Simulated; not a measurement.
**Single-point calculation of TlBiSe2 (part 1 of 2)**

The run: single-point calculation of TlBiSe2 (4 atoms in the cell). Method and program: DFT, HSE06, plane waves, PAW, no spin polarisation (unnamed code).

The structure was built on a prototype by a generator; it need not be a known phase. The geometry comes from this level: r2SCAN. Figures and captions count atoms from 1; the log counts them from 0 in places.

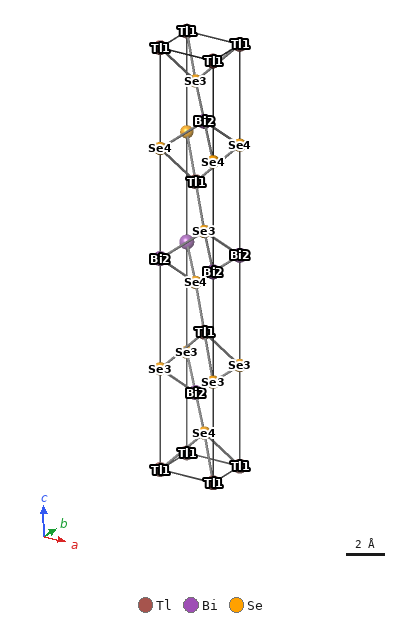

Figure 1. The input geometry (ball-and-stick view of the cell 3 times as large as that of the calculation, set on its symmetry axes, seen slightly off an axis; atoms are numbered from 1 in the order of the input). Near neighbours in the crystal (not all of them lie inside the picture): Tl has 6 Se at 3.28 Å; Bi has 6 Se at 2.97 Å; Se has 3 Bi at 2.97 Å and 3 Tl at 3.28 Å.

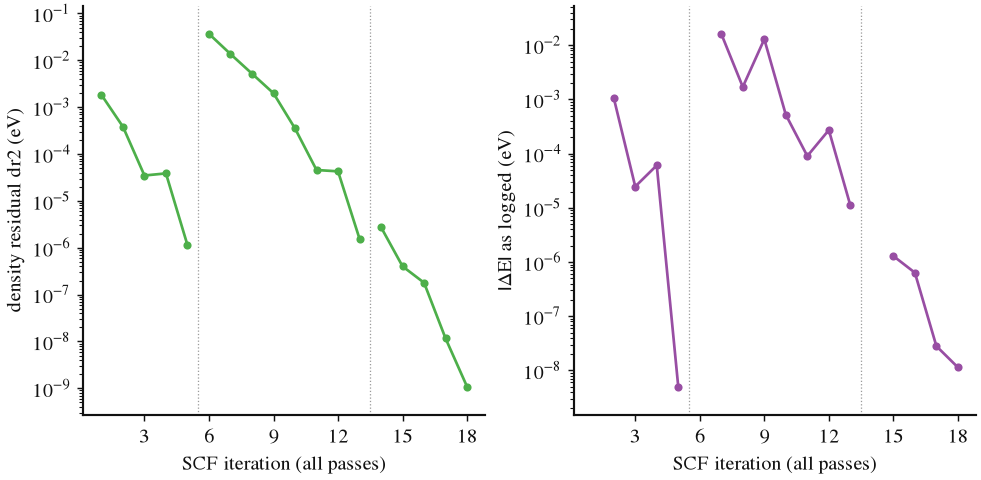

Figure 2. Convergence of the self-consistent field: density residual dr2 and size of the energy change against the SCF iteration. The run starts with a semilocal functional; after that each stretch between dotted lines is one SCF of the hybrid functional between two exact rebuilds of the exchange operator by the outer loop. Early passes are stopped at a loose threshold. The passes take 5, 8 and 5 iterations.

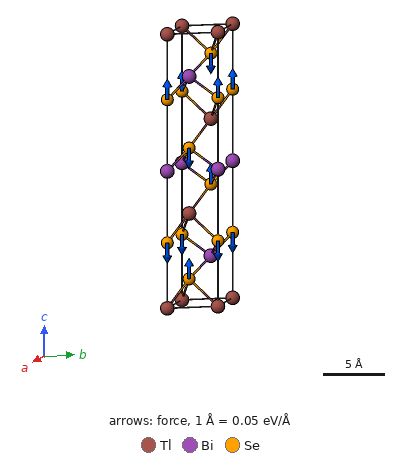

Figure 3. Forces on the atoms as blue arrows (ball-and-stick view of the cell 3 times as large as that of the calculation, set on its symmetry axes, seen slightly off an axis). The largest act on Se3, Se4 (0.09 eV/Å). Atoms are counted from 1 in the order of the input and aren't labelled in the picture. The geometry is not a stationary point of this energy.

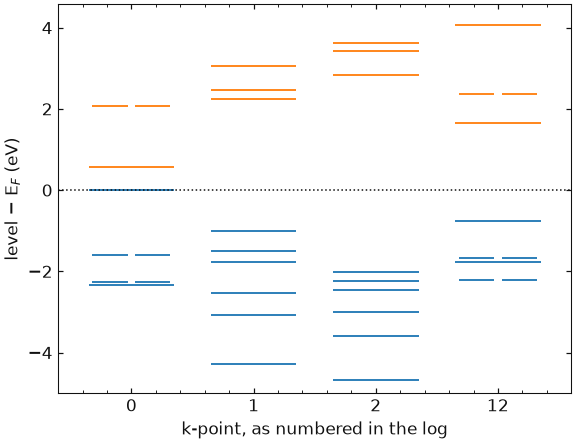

Figure 4. Kohn–Sham levels near the Fermi level (dotted) at the few k-points that the log prints; levels within 0.02 eV of each other stand side by side. Among these points the highest filled and lowest empty levels are 0.58 eV apart, which is the gap on the mesh.

These pictures come from the run below.

### The input
```yaml
crystal:
  lattice:
    - [2.1391557844, 1.2350421679, 7.605320825]
    - [-2.1391557844, 1.2350421679, 7.605320825]
    - [0.0, -2.4700843359, 7.605320825]
  atoms:
    - { symbol: Tl, position: [1.0, 0.0, 0.0] }
    - { symbol: Bi, position: [0.5, 0.5, 0.5] }
    - { symbol: Se, position: [0.2388350176, 0.2388350176, 0.2388350176] }
    - { symbol: Se, position: [0.7611649824, 0.7611649824, 0.7611649824] }
kpoints:
  mp_grid: { grid: [4, 4, 4] }
  band_path:
    path:
      - [0.0, 0.0, 0.0]
      - [0.5, 0.5, 0.5]
      - [0.81575259, 0.18424741, 0.5]
      - [0.5, -0.18424741, 0.18424741]
      - [0.5, 0.0, 0.0]
      - [0.342123705, -0.342123705, 0.0]
      - [0.657876295, 0.0, 0.342123705]
      - [0.5, 0.0, 0.5]
    npoints: 1
hamiltonian:
  xc: hse06
scf:
  occupations: { method: fixed }
  n_extra_bands: 5
output:
  forces: true
  stress: true
  eigenvalues: true
```

Launched with:
```bash
dft run input.yaml --threads 4 --pin off --max-ram 5529MiB --backend cpu --events-out ev --progress --plain --runs-dir out
```

### The program's output
```
Warning: output.stress: scf.convergence.dr2_threshold = 1e-7 eV (the SCF's general default) is looser than the 4e-10 eV advised for a printed stress (1e-10 eV for each atom of the cell: 4). What an SCF threshold leaves in a stress goes as its square root, and in the free energy as the threshold itself, and one threshold admits the most on a small cell: of the crystals measured, under no hybrid functional and no lock of the moments, on runs that ended without the residual-converged pass, on stresses that held no estimate of that error, the worst erred by over 100 MPa in a component at 1e-7 eV an atom and by under 5 at 1e-10. Set scf.convergence.dr2_threshold to 4e-10 eV or tighter. The threshold is an SCF's pass mark: one that does not reach it within its budget of iterations ends unconverged, or closes short of it on a stop that the run arms, and scf.convergence.dr2_threshold's page says what that costs each kind of run
Warning: output.stress: scf.exx.energy_threshold = 1e-6 eV is looser than the 4e-8 eV advised for a stress under a hybrid functional (1e-8 eV for each atom of the cell: 4). Every SCF of the exchange loop can meet its threshold on dr2 while the loop round them stops early: no threshold on dr2 bounds what that leaves in the stress. Set scf.exx.energy_threshold to 4e-8 eV or tighter. The threshold is the loop's pass mark: a loop that does not reach it within its budget of cycles ends unconverged, and scf.exx.energy_threshold's page has the law
basis.fft_grid_basis auto: the FFT boxes are laid along the combinations [[1, 0, -1], [0, 1, -1], [0, 0, 1]] of the cell's own vectors, 4.278, 4.278 and 7.996 Å long. The dense box has 30×30×54 points. Along the cell's own vectors, as sized, it would have 54×54×54, 3.24 times as many. Of the 12 symmetry operations that the crystal satisfies within crystal.symmetry.tolerance (time reversal apart; of a slab, those that keep its plane) the dense box along the cell's own vectors carries 12, and the one as laid loses 8 of those. basis.fft_grid_basis: typed keeps the cell's own vectors: state it where this run's energies or levels are differenced outside the engine with another run's, or held beside a run that keeps those vectors.
scf.n_extra_bands = 5 over 30 filled bands (N_el = 60.0): the run solves 35 bands
Engine: dft, aarch64-unknown-linux-gnu
Pseudopotentials: kind: paw
Pseudopotential: Tl, paw, valence charge 13, recommended cutoff 420 eV (normal), Tl.paw
Pseudopotential: Bi, paw, valence charge 15, recommended cutoff 420 eV (normal), Bi.paw
Pseudopotential: Se, paw, valence charge 16, recommended cutoff 420 eV (normal), Se.paw
Functional definition: HSE06
  parameter a = 0.25
  parameter omega = 0.11/bohr
  exchange = pbe_x - a*pbe_x_sr(omega) + a*exact_x_sr(omega)
  correlation = pbe_c
davidson cushion auto → on  (no smearing: the cushion is to keep the highest requested band from converging to the state above it; pin scf.eigensolver.cushion to override)
Crystal: 4 atoms, lattice volume = 120.557 Å³
Basis set: ecut = 420 eV, 2347 PW (Γ), FFT grids on a1−a3, a2−a3, a3, exchange–correlation on 60×60×108 points (8 copies of the dense FFT grid, shifted against one another)
Bands: 35, of which v1, the nominal top of the filled ones, is band 30 counted from 1 (29 counted from 0)
Symmetry: 12 space group operations
Space group: R-3m (ITA 166), of the structure as read, at distance tolerance 4.9e-5 Å
k-points: 13 of 64
Non-local potential: Tl, projectors of the file, l = 0: 2, l = 1: 2, l = 2: 2, l = 3: 1
Non-local potential: Bi, projectors of the file, l = 0: 2, l = 1: 2, l = 2: 2, l = 3: 2
Non-local potential: Se, projectors of the file, l = 0: 2, l = 1: 2, l = 2: 3, l = 3: 1
PAW form: soft (Blöchl's): semilocal exchange-correlation on the pseudo side does not see the compensation charge
PAW frozen core: Tl, regenerated for the run's functional, and the local potential with it (the file was generated under x = pbe(κ = 0.804, μ = 0.2195149727645171), c = pbe(β = 0.06672455060314922))
PAW frozen core: Bi, regenerated for the run's functional, and the local potential with it (the file was generated under x = pbe(κ = 0.804, μ = 0.2195149727645171), c = pbe(β = 0.06672455060314922))
PAW frozen core: Se, regenerated for the run's functional, and the local potential with it (the file was generated under x = pbe(κ = 0.804, μ = 0.2195149727645171), c = pbe(β = 0.06672455060314922))
PAW one-centre angular grid: Tl, 590 points (default); XC on 64 Gauss nodes
PAW one-centre angular grid: Bi, 590 points (default); XC on 64 Gauss nodes
PAW one-centre angular grid: Se, 590 points (default); XC on 64 Gauss nodes
Initial density: superposition of atomic densities (neutral atoms: chi_scale 0, normalization atom), corrected by the library's trained network
Initial wavefunctions: pseudopotential atomic-orbital guess
Functional: x = pbe(κ = 0.804, μ = 0.2195149727645171), c = pbe(β = 0.06672455060314922), warm-up for x = pbe(κ = 0.804, μ = 0.2195149727645171) + 0.25 (exact − pbe) at short range (hse, ω = 0.20786987370883472 Å⁻¹), c = pbe(β = 0.06672455060314922); HSE06 as pw.x's `hse` composes it (authors' and Libxc's form: `xc: wpbeh`)
SCF iter   1: F=—  HF=-34780.667862 eV  |F-HF|=—  |Δ(HF+E_count)|=         —  Δρ=9.60e-4  dr2=1.83e-3  ethr=1.77e-3  ⟨swp⟩=7.0  Hψ=1806  notcnv=0
preconditioner: auto → none  [insulator: Δε(μ)=0.205 eV  Ē_g=10.289 eV  n_scr=28 (ndim 8)  ℏωp=18.5 eV  f_vac=0.037]
SCF iter   2: F=—  HF=-34780.668930 eV  |F-HF|=—  |Δ(HF+E_count)|=   1.07e-3  Δρ=4.19e-4  dr2=3.83e-4  ethr=3.05e-6  ⟨swp⟩=5.1  Hψ=1821  notcnv=0  defer=2
iter 3 solved again at ethr=5.74e-8 eV; its pass at ethr=6.38e-7 eV (dr2=3.45e-5 eV) is discarded
SCF iter   3: F=—  HF=-34780.668905 eV  |F-HF|=—  |Δ(HF+E_count)|=   2.47e-5  Δρ=1.87e-4  dr2=3.48e-5  ethr=5.74e-8  ⟨swp⟩=2.8  Hψ=2175  notcnv=0  defer=1
SCF iter   4: F=—  HF=-34780.668966 eV  |F-HF|=—  |Δ(HF+E_count)|=   6.07e-5  Δρ=8.94e-5  dr2=3.86e-5  ethr=5.74e-8  ⟨swp⟩=4.2  Hψ=1245  notcnv=0
SCF iter   5: F=-34780.668970 eV  HF=-34780.668966 eV  |F-HF|=3.76e-6  |Δ(HF+E_count)|=   5.00e-9  Δρ=4.11e-5  dr2=1.14e-6  ethr=5.74e-8  ⟨swp⟩=3.2  Hψ=1117  notcnv=0
SCF 1 stopped early in 5 iterations: F = -34780.668970 eV  dr2 = 1.14e-6
  greatest PAW one-centre occupation: 1.000 electrons in one spin orbital (limit 2), on the Se atom at site 3 (counted from 0), in its partial waves of l = 2
Initial density: handed on by an earlier stage of this run
Initial wavefunctions: those handed on with the density
Functional: x = pbe(κ = 0.804, μ = 0.2195149727645171) + 0.25 (exact − pbe) at short range (hse, ω = 0.20786987370883472 Å⁻¹), c = pbe(β = 0.06672455060314922); HSE06 as pw.x's `hse` composes it (authors' and Libxc's form: `xc: wpbeh`)
Exchange kernel: α = 0.2500, screened, ω = 0.2079 Å⁻¹, Wigner–Seitz truncation, v(0) = 1040.3758 eV·Å³, q-mesh 4×4×4, nearest image of the exchange supercell L = 17.11 Å, pair-density grid 25×25×54, without the augmentation charges, whose exchange is taken in its separable form by FFT convolution over the k-point mesh (the finest that the files' search goes to), smooth part of the exact exchange by density-matrix convolution
Frozen-core exchange: fock
```

The HSE06 single point behind this (4 atoms in its input) took 71 s (wall time) on 4 threads of Arm Neoverse V2, with a peak memory of 2.4 GiB. The host was shared, and the unnamed code was a development build.
